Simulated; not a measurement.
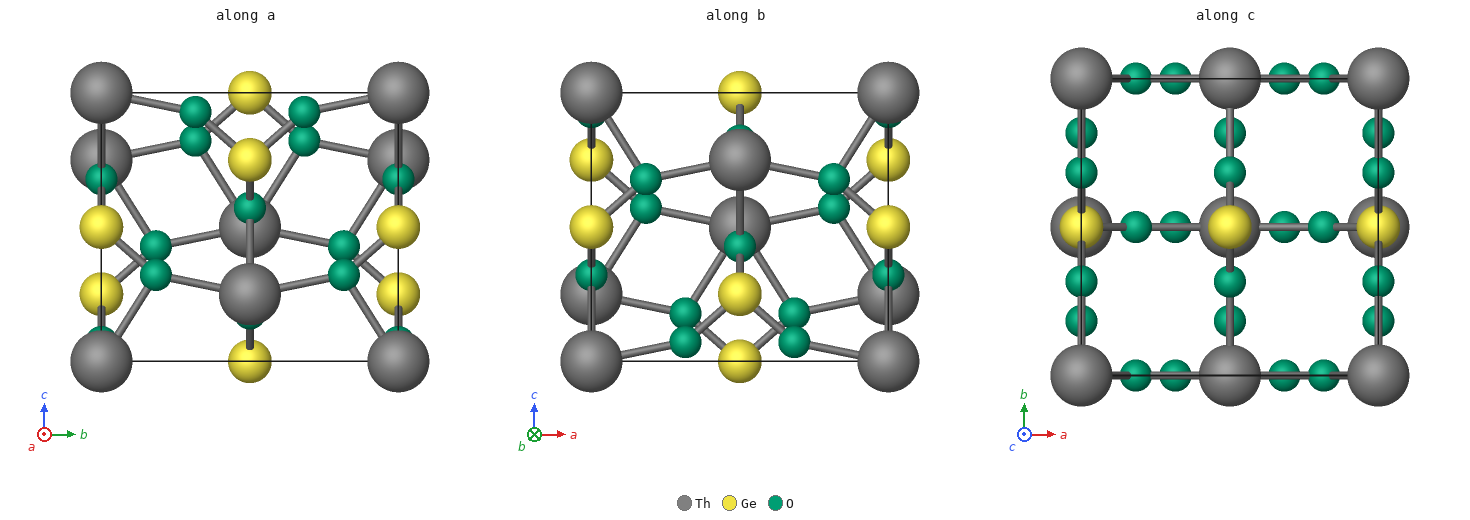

View along the a axis, along the b axis and along the c axis, drawn as a ball-and-stick model. The conventional unit cell is drawn as a box.

Bonds shown: Ge–O up to 2.23 Å, O–Th up to 2.94 Å (cut-off distances).

The composition is ThGeO4.

> What surrounds each Th atom?

Each Th has eight O.

> Describe the connectivity.

The bonds build a three-dimensional framework.

The initial geometry was a structure as deposited in the Crystallography Open Database. Earlier steps of the study may have refined or changed the cell and positions. It went into a calculation with the program.

Cost: the run behind this (12 atoms in its input) took 29 s on one thread (processor not recorded). The program was a development build.
